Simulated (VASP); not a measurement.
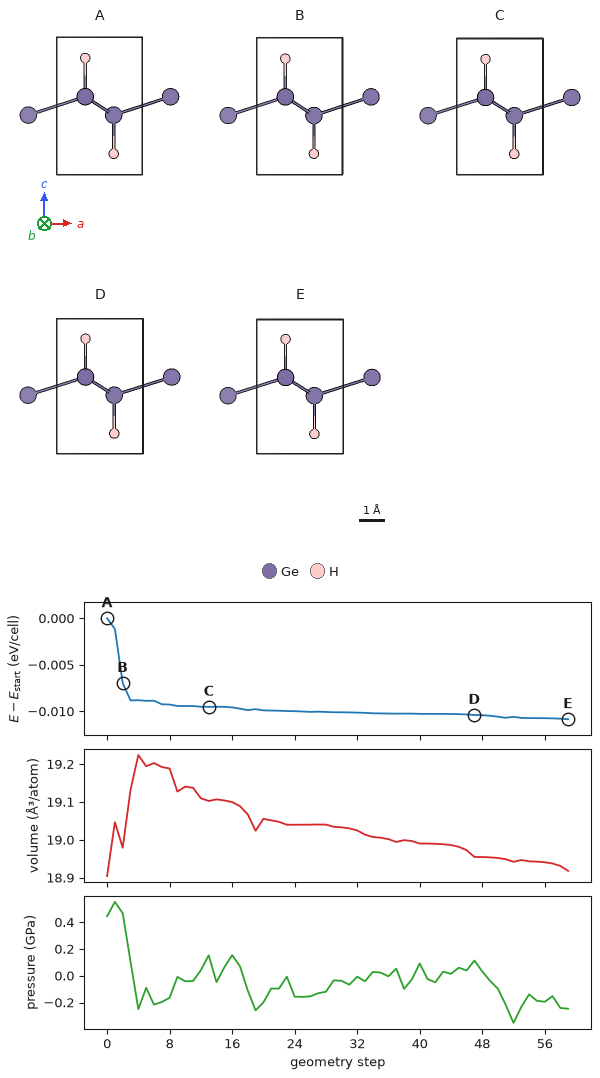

Frames of a relaxation of crystalline GeH (a generated structure, set up in P-3m1), marked on the history of the run. A ball-and-stick model of the cell of the calculation, seen along the b axis.

The run lets cell and atoms move.

The calculation used VASP, Kohn-Sham DFT of a periodic cell, PBEsol, VASP PAW PBE potentials, recommended.

Input
```
  ALGO = Normal
  EDIFF = 1E-6
  EDIFFG = -0.01
  ENCUT = 600
  GGA = PS
  IBRION = 2
  ISIF = 3
  ISMEAR = 0
  LASPH = True
  LCHARG = False
  LREAL = False
  LWAVE = False
  NELM = 100
  NSW = 60
  PREC = Accurate
  SIGMA = 0.05
```

Command:
```bash
cat potpaw_PBE.64/Ge_d/POTCAR potpaw_PBE.64/H/POTCAR > POTCAR
mpirun -np 1 vasp_std > vasp.out
```

Question: Describe the path.

Answer: The relaxation stopped without meeting its thresholds, so the last structure isn't shown to be converged. Over 59 geometry steps the energy falls by 10.8 meV per cell of the calculation. Largest force component: 0.28 eV/Å at the start, 0.018 eV/Å at the end. Pressure: 0.44 GPa at the start and −0.25 GPa at the end. The largest moves relative to the cell, 0.030 Å, are those of H atoms. By element the largest moves are H 0.030 Å, Ge 0.006 Å. The volume changes by +0.1 %, with a = b 3.970 → 4.021 Å (+1.3 %), c 5.540 → 5.404 Å (−2.4 %). Some distances before and after: Ge–Ge 2.409 → 2.435 Å, Ge–H 1.560 → 1.546 Å. The space group stays P-3m1 (No. 164). From step 0 to 2: volume +0.4 %, energy −7.0 meV per cell of the calculation. From step 2 to 13: volume +0.7 %, energy −2.6 meV per cell of the calculation. From step 13 to 47: H atoms move most (0.02 Å), volume −0.8 %, energy −0.9 meV per cell of the calculation. From step 47 to 59: H atoms move most (0.02 Å), volume −0.2 %, energy −0.5 meV per cell of the calculation.

| step | E − E(0), meV/atom | largest force component, eV/Å | pressure, GPa | volume, Å³/atom |
| --- | --- | --- | --- | --- |
| 0 | 0.00 | 0.2780 | 0.44 | 18.904 |
| 1 | -0.29 | 0.4432 | 0.55 | 19.047 |
| 2 | -1.74 | 0.0888 | 0.47 | 18.979 |
| 3 | -2.21 | 0.0436 | 0.11 | 19.132 |
| 4 | -2.20 | 0.0298 | -0.25 | 19.224 |
| 5 | -2.22 | 0.0300 | -0.09 | 19.194 |
| 6 | -2.21 | 0.0243 | -0.22 | 19.203 |
| 7 | -2.31 | 0.0281 | -0.20 | 19.192 |
| 8 | -2.32 | 0.0293 | -0.16 | 19.188 |
| 9 | -2.35 | 0.0351 | -0.01 | 19.127 |
| 10 | -2.36 | 0.0192 | -0.04 | 19.141 |
| 13 | -2.38 | 0.0330 | 0.15 | 19.103 |
| 15 | -2.38 | 0.0322 | 0.06 | 19.104 |
| 18 | -2.47 | 0.0116 | -0.11 | 19.067 |
| 20 | -2.47 | 0.0255 | -0.20 | 19.056 |
| 23 | -2.49 | 0.0248 | -0.01 | 19.040 |
| 25 | -2.50 | 0.0142 | -0.16 | 19.040 |
| 28 | -2.51 | 0.0290 | -0.12 | 19.040 |
| 31 | -2.53 | 0.0285 | -0.07 | 19.030 |
| 33 | -2.54 | 0.0340 | -0.04 | 19.014 |
| 36 | -2.56 | 0.0167 | 0.00 | 19.002 |
| 38 | -2.56 | 0.0129 | -0.10 | 18.999 |
| 41 | -2.57 | 0.0142 | -0.02 | 18.990 |
| 44 | -2.57 | 0.0143 | 0.01 | 18.986 |
| 46 | -2.58 | 0.0152 | 0.04 | 18.973 |
| 49 | -2.62 | 0.0186 | -0.04 | 18.954 |
| 51 | -2.67 | 0.0141 | -0.22 | 18.949 |
| 54 | -2.68 | 0.0158 | -0.14 | 18.943 |
| 56 | -2.68 | 0.0162 | -0.19 | 18.941 |
| 59 | -2.71 | 0.0179 | -0.25 | 18.918 |

Time and hardware: the PBEsol cell relaxation behind this (4 atoms in its input) lasted 57 min of wall time on one MPI rank of Intel Xeon Platinum 8375C (Ice Lake). The host was shared with other jobs.
